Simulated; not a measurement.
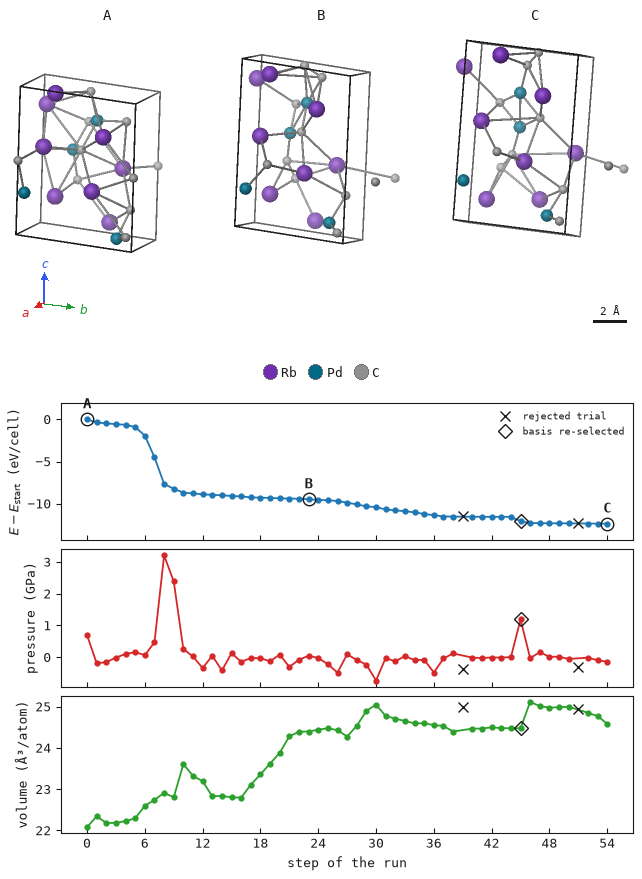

Frames of a relaxation of solid Rb$_{2}$PdC$_{2}$ (built on the K2SiP2-72 type type), marked on the history of the run. A ball-and-stick model of the cell of the calculation, reduced to other axes (origin shifted), seen slightly off an axis. Lengths and directions refer to the drawn axes.

Case: shaken.

Level of theory: DFT, PBEsol, plane waves, PAW. Set-up: plane-wave cutoff 420 eV; k-point mesh 4 × 4 × 4; occupations fermi dirac; smearing width 0.05 eV; no spin polarisation; cell and atoms relaxed; force threshold 0.01 eV/Å; at most 120 steps.

**Describe the path.**

The run was cut off at its time limit before the relaxation converged, so the last structure is only a point on the way. Over 51 accepted moves (54 points after the start) the energy falls by 12.372 eV per cell of the calculation. Largest force component: 2 eV/Å at the start, 0.42 eV/Å at the end. The pressure goes from 0.70 to −0.14 GPa. The line search rejected the trial steps at points 39, 51 of the run, counted from 0. At 1 point the geometry stayed and the basis and grid were re-selected for the new cell (energy shift of 0.532 eV per cell of the calculation at most each time). The atom that moves furthest relative to the cell is a C atom (2.65 Å roughly along [1 3 −1]). By element the largest moves are C 2.65 Å, Rb 1.41 Å, Pd 0.97 Å. The drawn cell changes as follows: a 7.105 → 6.516 Å (−8.3 %), b 7.157 → 6.907 Å (−3.5 %), c 9.095 → 11.098 Å (+22.0 %), α 96.9° → 92.7°, β 98.0° → 82.2°, γ 102.5° → 96.3°; the volume changes by +11.3 %. Near-neighbour distances that change, for instance: C–Rb 3.133 → 6.493 Å, C–Rb 3.315 → 6.491 Å, C–Rb 6.236 → 3.255 Å, C–Rb 6.220 → 3.250 Å. New near contacts form: C–C (2.88 → 1.26 Å), C–C (2.89 → 1.26 Å), C–Rb (4.97 → 3.27 Å), C–Rb (5.05 → 3.30 Å). Near contacts open: C–Pd (1.97 → 3.22 Å), C–Pd (2.01 → 3.22 Å), C–Pd (2.09 → 3.26 Å), C–Pd (2.17 → 3.26 Å). Bond angles that change, for instance: Rb–C–Rb 159.7° → 74.3°, Rb–C–Rb 156.0° → 74.0°, Rb–C–Pd 79.9° → 150.6°. The space group stays P1 (No. 1). Cost: 17 min on 1 × NVIDIA H100 80GB HBM3 with 2 threads of AMD EPYC 7R13 Processor (Zen 3) (shared host), peak memory 1.4 GiB. Energy changes below include the shifts from bases selected anew. From step 0 to 23: a C atom moves most (2.26 Å), volume +10.5 %, energy −9.484 eV per cell of the calculation. From step 23 to 54: a Rb atom moves most (1.29 Å), volume +0.8 %, energy −2.889 eV per cell of the calculation.

```tsv
step	E − E(0), meV/atom	largest force component, eV/Å	pressure, GPa	volume, Å³/atom	note
0	0.00	1.9788	0.70	22.083	
1	-18.51	1.0337	-0.19	22.341	
2	-23.97	0.4910	-0.16	22.183	
3	-28.54	0.2816	-0.01	22.183	
4	-32.38	0.4263	0.10	22.230	
5	-45.30	0.6114	0.16	22.294	
6	-96.55	1.5473	0.06	22.598	
7	-224.82	2.9990	0.47	22.742	
8	-382.48	1.5272	3.21	22.911	
9	-411.98	0.8954	2.39	22.804	
10	-434.00	0.1891	0.26	23.607	
12	-443.95	0.4178	-0.34	23.192	
15	-454.55	0.3458	0.13	22.802	
17	-462.36	0.2905	-0.03	23.108	
19	-465.86	0.3043	-0.13	23.620	
22	-470.53	0.5811	-0.08	24.391	
24	-477.12	0.3859	-0.02	24.442	
26	-483.62	1.8176	-0.48	24.430	
29	-515.99	0.7370	-0.23	24.897	
31	-534.34	1.0521	-0.02	24.771	
33	-544.59	0.8915	0.04	24.648	
35	-561.21	0.3872	-0.08	24.596	
38	-576.59	0.2047	0.12	24.396	
40	-577.41	0.3893	-0.01	24.467	
42	-577.98	0.0115	-0.01	24.499	
45	-604.64	0.2869	1.19	24.475	same geometry, new basis
47	-615.87	0.1691	0.16	25.010	
49	-616.45	0.0216	0.02	24.983	
52	-617.67	0.0798	-0.01	24.850	
54	-618.62	0.4208	-0.14	24.585
```
